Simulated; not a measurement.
# Geometry relaxation, with input and output: TaPdTe₅ (part 3 of 3)

Continued. System: TaPdTe₅ (Cmcm, 14 atoms in the cell). Method: DFT r2SCAN+D3(BJ), scalar-relativistic, plane waves, PAW, no spin polarisation; cutoff 500 eV, 10×10×2 k-mesh, Gaussian smearing of 0.05 eV.

Geometry of the input (Å; fractional positions):
```
1.8621  -6.6533  0.0000
1.8621  6.6533  0.0000
0.0000  0.0000  15.6783
Ta 0.5131  0.4869  0.2500
Ta 0.4869  0.5131  0.7500
Te 0.1740  0.8260  0.2500
Te 0.8260  0.1740  0.7500
Te 0.3864  0.6136  0.5814
Te 0.6136  0.3864  0.4186
Te 0.8996  0.1004  0.3513
Te 0.1004  0.8996  0.6487
Te 0.1004  0.8996  0.8513
Te 0.8996  0.1004  0.1487
Te 0.3864  0.6136  0.9186
Te 0.6136  0.3864  0.0814
Pd 0.0000  0.0000  0.5000
Pd 0.0000  0.0000  0.0000
```

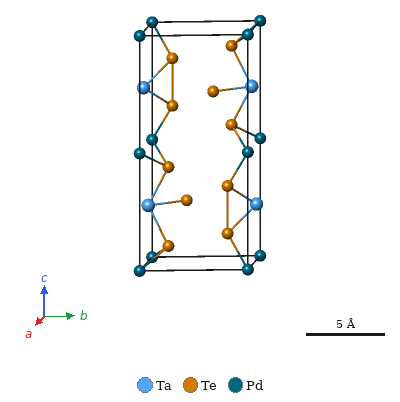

Fig. 1: The geometry at step 4 of the log (ball-and-stick view of the reduced cell, seen slightly off an axis).

## Log, continued
```
  k-point 2: bands = ["-76.6149", "-76.6149", "-59.4236", "-59.4236", "-41.5748", "-41.5748", "-41.4851", "-41.4851", "-41.4821", "-41.4821", "-27.0982", "-27.0969", "-27.0963", "-27.0949", "-27.0947", "-27.0945", "-27.0926", "-27.0924", "-27.0244", "-27.0231", "-27.0217", "-27.0205", "-27.0079", "-27.0078", "-27.0076", "-27.0075", "-26.9910", "-26.9904", "-26.9903", "-26.9896", "-26.9076", "-26.9073", "-26.9006", "-26.8984", "-26.8902", "-26.8901", "-26.8822", "-26.8799", "-26.8669", "-26.8668", "-26.8645", "-26.8644", "-26.8525", "-26.8524", "-26.8439", "-26.8439", "-26.8390", "-26.8390", "-26.8332", "-26.8330", "-26.8095", "-26.8095", "-26.8052", "-26.8052", "-26.7960", "-26.7960", "-26.7892", "-26.7891", "-26.7845", "-26.7844", "-25.3006", "-25.3006", "-25.2696", "-25.2696", "-25.1780", "-25.1780", "-2.8487", "-2.5726", "-1.8929", "-1.1891", "-1.0790", "-1.0395", "-0.3579", "-0.1943", "-0.1230", "0.1124", "4.9206", "5.1701", "5.2251", "5.3683", "5.8922", "5.9562", "6.0316", "6.1010", "6.3373", "6.8165", "6.8735", "7.0581", "7.1175", "7.2066", "7.3333", "7.3652", "7.5581", "7.9771", "8.3186", "8.4189", "8.5674", "8.7329", "8.7717", "8.8617", "9.1152", "9.3649", "9.4890", "9.5488", "9.6694", "10.3043", "10.3780", "10.5680", "10.6790", "11.1401", "11.2043", "11.2636", "11.7928", "11.8241", "12.2657", "12.4498", "12.7821", "12.9691", "13.3065", "13.3615", "13.4610", "13.5486", "13.7633", "14.0023", "14.1093", "14.3294", "16.0570", "16.3498", "16.7001", "16.9337", "17.1114", "17.6587", "17.8996", "17.9118"]
  k-point 61: bands = ["-76.6149", "-76.6149", "-59.4237", "-59.4237", "-41.5748", "-41.5748", "-41.4845", "-41.4845", "-41.4822", "-41.4822", "-27.0979", "-27.0979", "-27.0955", "-27.0955", "-27.0949", "-27.0949", "-27.0933", "-27.0933", "-27.0240", "-27.0240", "-27.0209", "-27.0209", "-27.0076", "-27.0076", "-27.0073", "-27.0073", "-26.9909", "-26.9909", "-26.9902", "-26.9902", "-26.9078", "-26.9078", "-26.9001", "-26.9001", "-26.8898", "-26.8898", "-26.8816", "-26.8816", "-26.8660", "-26.8660", "-26.8643", "-26.8643", "-26.8521", "-26.8521", "-26.8444", "-26.8444", "-26.8409", "-26.8409", "-26.8328", "-26.8328", "-26.8075", "-26.8075", "-26.8057", "-26.8057", "-26.7947", "-26.7947", "-26.7897", "-26.7897", "-26.7852", "-26.7852", "-25.3035", "-25.3035", "-25.2619", "-25.2619", "-25.1796", "-25.1796", "-2.5925", "-2.5925", "-1.6303", "-1.6303", "-1.4738", "-1.4738", "-0.4116", "-0.4116", "-0.0151", "-0.0151", "5.0300", "5.0300", "5.4874", "5.4874", "6.1527", "6.1527", "6.3690", "6.3690", "6.7938", "6.7938", "7.2766", "7.2766", "7.4428", "7.4428", "7.5419", "7.5419", "7.8965", "7.8965", "8.2840", "8.2840", "8.6606", "8.6606", "9.0072", "9.0072", "9.0655", "9.0655", "9.0875", "9.0875", "9.7726", "9.7726", "9.8844", "9.8844", "11.3943", "11.3943", "11.4432", "11.4432", "11.6487", "11.6487", "12.5163", "12.5163", "12.8236", "12.8236", "13.0099", "13.0099", "13.9003", "13.9003", "13.9263", "13.9263", "14.5822", "14.5822", "15.0356", "15.0356", "16.9446", "16.9446", "17.1967", "17.1967", "17.4888", "17.4888"]
--- Relaxed structure (6 steps of the walk, 5 accepted, 1 SCFs on fresh bases) ---
  F+E_penalty+E_count = -103816.54527762 eV   max|allowed force component| = 1.395e-3 eV/Å   (the final SCF, on the basis selected at the relaxed cell)
  cell:  # Å, volume = 388.4870 Å³
    - [1.8564236749572536, -6.719008232447035, 0.0]
    - [1.8564236749572536, 6.719008232447035, 0.0]
    - [0.0, 0.0, 15.57271042481462]
  atoms:
    - { symbol: Ta, position: [0.511400208341237, 0.48859979165876294, 0.25] }
    - { symbol: Ta, position: [0.48859979165876294, 0.511400208341237, 0.75] }
    - { symbol: Te, position: [0.16982200751564636, 0.8301779924843536, 0.25] }
    - { symbol: Te, position: [0.8301779924843536, 0.16982200751564636, 0.75] }
    - { symbol: Te, position: [0.38979648119865395, 0.610203518801346, 0.5819300809061783] }
    - { symbol: Te, position: [0.610203518801346, 0.38979648119865395, 0.4180699190938216] }
    - { symbol: Te, position: [0.9002740308721504, 0.09972596912784987, 0.35111820182792064] }
    - { symbol: Te, position: [0.09972596912784987, 0.9002740308721504, 0.6488817981720792] }
    - { symbol: Te, position: [0.09972596912784987, 0.9002740308721504, 0.8511182018279206] }
    - { symbol: Te, position: [0.9002740308721504, 0.09972596912784987, 0.14888179817207936] }
    - { symbol: Te, position: [0.38979648119865395, 0.610203518801346, 0.9180699190938216] }
    - { symbol: Te, position: [0.610203518801346, 0.38979648119865395, 0.08193008090617838] }
    - { symbol: Pd, position: [4.65593206316567e-21, -4.655932063165658e-21, 0.5] }
    - { symbol: Pd, position: [4.655932063165663e-21, -4.655932063165665e-21, -7.903228978721296e-21] }
```

## Trajectory as extended XYZ (Å, eV, eV/Å), 7 frames, from step=1 to step=7
```
14
Lattice="1.8621 -6.6533 0.0000 1.8621 6.6533 0.0000 0.0000 0.0000 15.6783" Properties=species:S:1:pos:R:3:forces:R:3 step=1 energy=-103816.49600 pressure_GPa=-1.28
Ta    1.8621   -0.1740    3.9196    0.0000  -0.0305   0.0000
Ta    1.8621    0.1740   11.7587    0.0000   0.0305   0.0000
Te    1.8621    4.3375    3.9196    0.0000   0.2846   0.0000
Te    1.8621   -4.3375   11.7587    0.0000  -0.2846   0.0000
Te    1.8621    1.5123    9.1160    0.0000  -0.2412   0.0278
Te    1.8621   -1.5123    6.5622    0.0000   0.2412  -0.0278
Te    1.8621   -5.3179    5.5082    0.0000  -0.2559  -0.0825
Te    1.8621    5.3179   10.1701    0.0000   0.2559   0.0825
Te    1.8621    5.3179   13.3473    0.0000   0.2559  -0.0825
Te    1.8621   -5.3179    2.3310    0.0000  -0.2559   0.0825
Te    1.8621    1.5123   14.4014    0.0000  -0.2412  -0.0278
Te    1.8621   -1.5123    1.2769    0.0000   0.2412   0.0278
Pd    0.0000    0.0000    7.8391    0.0000   0.0000   0.0000
Pd    0.0000    0.0000    0.0000    0.0000   0.0000   0.0000
14
Lattice="1.8500 -6.7553 0.0000 1.8500 6.7553 0.0000 0.0000 0.0000 15.5425" Properties=species:S:1:pos:R:3:forces:R:3 step=2 energy=-103816.19145 pressure_GPa=3.78 accepted=F
Ta    1.8500   -0.1639    3.8856    0.0000   0.0631   0.0000
Ta    1.8500    0.1639   11.6568    0.0000  -0.0631   0.0000
Te    1.8500    4.5265    3.8856    0.0000  -0.9900   0.0000
Te    1.8500   -4.5265   11.6568    0.0000   0.9900   0.0000
Te    1.8500    1.4178    9.0689    0.0000   0.6112  -0.2264
Te    1.8500   -1.4178    6.4736    0.0000  -0.6112   0.2264
Te    1.8500   -5.5078    5.4367    0.0000   0.9789   0.2594
Te    1.8500    5.5078   10.1057    0.0000  -0.9789  -0.2594
Te    1.8500    5.5078   13.2080    0.0000  -0.9789   0.2594
Te    1.8500   -5.5078    2.3345    0.0000   0.9789  -0.2594
Te    1.8500    1.4178   14.2448    0.0000   0.6112   0.2264
Te    1.8500   -1.4178    1.2977    0.0000  -0.6112  -0.2264
Pd    0.0000    0.0000    7.7712    0.0000   0.0000   0.0000
Pd    0.0000    0.0000    0.0000    0.0000   0.0000   0.0000
14
Lattice="1.8544 -6.7274 0.0000 1.8544 6.7274 0.0000 0.0000 0.0000 15.5703" Properties=species:S:1:pos:R:3:forces:R:3 step=3 energy=-103816.54391 pressure_GPa=-0.01
Ta    1.8544   -0.1662    3.8926    0.0000   0.0263   0.0000
Ta    1.8544    0.1662   11.6777    0.0000  -0.0263   0.0000
Te    1.8544    4.4329    3.8926    0.0000  -0.0006   0.0000
Te    1.8544   -4.4329   11.6777    0.0000   0.0006   0.0000
Te    1.8544    1.4951    9.0568    0.0000  -0.0465  -0.0025
Te    1.8544   -1.4951    6.5135    0.0000   0.0465   0.0025
Te    1.8544   -5.3930    5.4642    0.0000  -0.0269   0.0069
Te    1.8544    5.3930   10.1061    0.0000   0.0269  -0.0069
Te    1.8544    5.3930   13.2493    0.0000   0.0269   0.0069
Te    1.8544   -5.3930    2.3210    0.0000  -0.0269  -0.0069
Te    1.8544    1.4951   14.2987    0.0000  -0.0465   0.0025
Te    1.8544   -1.4951    1.2716    0.0000   0.0465  -0.0025
Pd    0.0000    0.0000    7.7852    0.0000   0.0000   0.0000
Pd    0.0000    0.0000    0.0000    0.0000   0.0000   0.0000
14
Lattice="1.8565 -6.7153 0.0000 1.8565 6.7153 0.0000 0.0000 0.0000 15.5808" Properties=species:S:1:pos:R:3:forces:R:3 step=4 energy=-103816.54497 pressure_GPa=0.10
Ta    1.8565   -0.1574    3.8952    0.0000   0.0015   0.0000
Ta    1.8565    0.1574   11.6856    0.0000  -0.0015   0.0000
Te    1.8565    4.4316    3.8952    0.0000  -0.0226   0.0000
Te    1.8565   -4.4316   11.6856    0.0000   0.0226   0.0000
Te    1.8565    1.4836    9.0659    0.0000  -0.0056  -0.0017
Te    1.8565   -1.4836    6.5149    0.0000   0.0056   0.0017
Te    1.8565   -5.3815    5.4704    0.0000   0.0196  -0.0052
Te    1.8565    5.3815   10.1103    0.0000  -0.0196   0.0052
Te    1.8565    5.3815   13.2608    0.0000  -0.0196  -0.0052
Te    1.8565   -5.3815    2.3200    0.0000   0.0196   0.0052
Te    1.8565    1.4836   14.3053    0.0000  -0.0056   0.0017
Te    1.8565   -1.4836    1.2755    0.0000   0.0056  -0.0017
Pd    0.0000    0.0000    7.7904    0.0000   0.0000   0.0000
Pd    0.0000    0.0000    0.0000    0.0000   0.0000   0.0000
14
Lattice="1.8563 -6.7187 0.0000 1.8563 6.7187 0.0000 0.0000 0.0000 15.5740" Properties=species:S:1:pos:R:3:forces:R:3 step=5 energy=-103816.54517 pressure_GPa=0.10
Ta    1.8563   -0.1561    3.8935    0.0000   0.0042   0.0000
Ta    1.8563    0.1561   11.6805    0.0000  -0.0042   0.0000
Te    1.8563    4.4351    3.8935    0.0000  -0.0114   0.0000
Te    1.8563   -4.4351   11.6805    0.0000   0.0114   0.0000
Te    1.8563    1.4829    9.0619    0.0000  -0.0036  -0.0004
Te    1.8563   -1.4829    6.5121    0.0000   0.0036   0.0004
Te    1.8563   -5.3817    5.4679    0.0000   0.0077  -0.0017
Te    1.8563    5.3817   10.1061    0.0000  -0.0077   0.0017
Te    1.8563    5.3817   13.2549    0.0000  -0.0077  -0.0017
Te    1.8563   -5.3817    2.3191    0.0000   0.0077   0.0017
Te    1.8563    1.4829   14.2991    0.0000  -0.0036   0.0004
Te    1.8563   -1.4829    1.2749    0.0000   0.0036  -0.0004
Pd    0.0000    0.0000    7.7870    0.0000   0.0000   0.0000
Pd    0.0000    0.0000    0.0000    0.0000   0.0000   0.0000
14
Lattice="1.8564 -6.7190 0.0000 1.8564 6.7190 0.0000 0.0000 0.0000 15.5727" Properties=species:S:1:pos:R:3:forces:R:3 step=6 energy=-103816.54522 pressure_GPa=0.10
Ta    1.8564   -0.1532    3.8932    0.0000   0.0012   0.0000
Ta    1.8564    0.1532   11.6795    0.0000  -0.0012   0.0000
Te    1.8564    4.4369    3.8932    0.0000  -0.0006   0.0000
Te    1.8564   -4.4369   11.6795    0.0000   0.0006   0.0000
Te    1.8564    1.4809    9.0622    0.0000  -0.0008  -0.0014
Te    1.8564   -1.4809    6.5105    0.0000   0.0008   0.0014
Te    1.8564   -5.3789    5.4679    0.0000  -0.0002  -0.0009
Te    1.8564    5.3789   10.1048    0.0000   0.0002   0.0009
Te    1.8564    5.3789   13.2542    0.0000   0.0002  -0.0009
Te    1.8564   -5.3789    2.3185    0.0000  -0.0002   0.0009
Te    1.8564    1.4809   14.2968    0.0000  -0.0008   0.0014
Te    1.8564   -1.4809    1.2759    0.0000   0.0008  -0.0014
Pd    0.0000    0.0000    7.7864    0.0000   0.0000   0.0000
Pd    0.0000    0.0000    0.0000    0.0000   0.0000   0.0000
14
Lattice="1.8564 -6.7190 0.0000 1.8564 6.7190 0.0000 0.0000 0.0000 15.5727" Properties=species:S:1:pos:R:3:forces:R:3 step=7 energy=-103816.54528 pressure_GPa=0.10
Ta    1.8564   -0.1532    3.8932    0.0000   0.0013   0.0000
Ta    1.8564    0.1532   11.6795    0.0000  -0.0013   0.0000
Te    1.8564    4.4369    3.8932    0.0000  -0.0006   0.0000
Te    1.8564   -4.4369   11.6795    0.0000   0.0006   0.0000
Te    1.8564    1.4809    9.0622    0.0000  -0.0008  -0.0014
Te    1.8564   -1.4809    6.5105    0.0000   0.0008   0.0014
Te    1.8564   -5.3789    5.4679    0.0000  -0.0002  -0.0009
Te    1.8564    5.3789   10.1048    0.0000   0.0002   0.0009
Te    1.8564    5.3789   13.2542    0.0000   0.0002  -0.0009
Te    1.8564   -5.3789    2.3185    0.0000  -0.0002   0.0009
Te    1.8564    1.4809   14.2968    0.0000  -0.0008   0.0014
Te    1.8564   -1.4809    1.2759    0.0000   0.0008  -0.0014
Pd    0.0000    0.0000    7.7864    0.0000   0.0000   0.0000
Pd    0.0000    0.0000    0.0000    0.0000   0.0000   0.0000
```

## Results in brief

```csv
quantity,value
outcome,converged
space group (tolerance 0.01 Å),Cmcm (63)
electrons treated,222
free energy,−103816.5453 eV
Fermi energy,10.905 eV
gap on the k-point mesh,none (metallic)
pressure,0.10 GPa
final volume,388.49 Å³
largest force (length of the vector) at the end,0.002 eV/Å
final cell,"a = 6.971 Å, b = 6.971 Å, c = 15.573 Å, α = 90.00°, β = 90.00°, γ = 149.11°"
hardware,"8 threads of Arm Neoverse V2, 24 GiB of memory available, shared host"
wall time,6.4 min (CPU time 50 min)
peak memory,5.8 GiB
```

## Remarks

Notes on the run: the dispersion correction has no parameters fitted for this combination and takes those fitted for r2SCAN with other terms. Spin–orbit coupling is left out, which matters for Ta.
